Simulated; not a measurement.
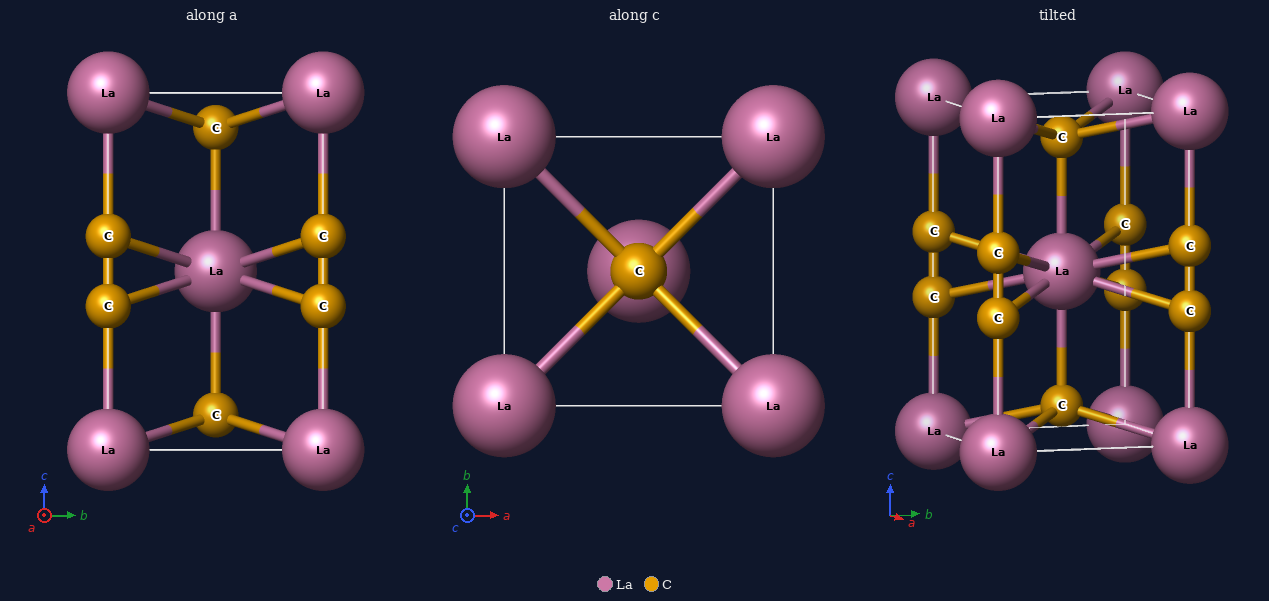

An orthographic ball-and-stick view of the structure, along the a axis, along the c axis and slightly off an axis. The edges of the conventional unit cell are marked.

Contacts drawn as bonds: C–C up to 1.76 Å, C–La up to 3.33 Å (cut-off distances).

Formula?

LaC2. The cell holds 2 La, 4 C, counting shared atoms by their share.

What is the Hermann-Mauguin symbol of the space group?

I4/mmm (No. 139), with La on 2a and C on 4e.

What does the coordination shell of La look like?

Each La has ten C.

The structure comes from a structure type known for this compound. Earlier steps of the study may have refined or changed the cell and positions. A calculation with the program used it as input.

The r2SCAN phonon run behind this took 18 min of wall time on 4 threads of AMD EPYC (Zen 3), with a peak memory of 4.8 GiB. The host was shared, so the time is rough. The program was a development build.
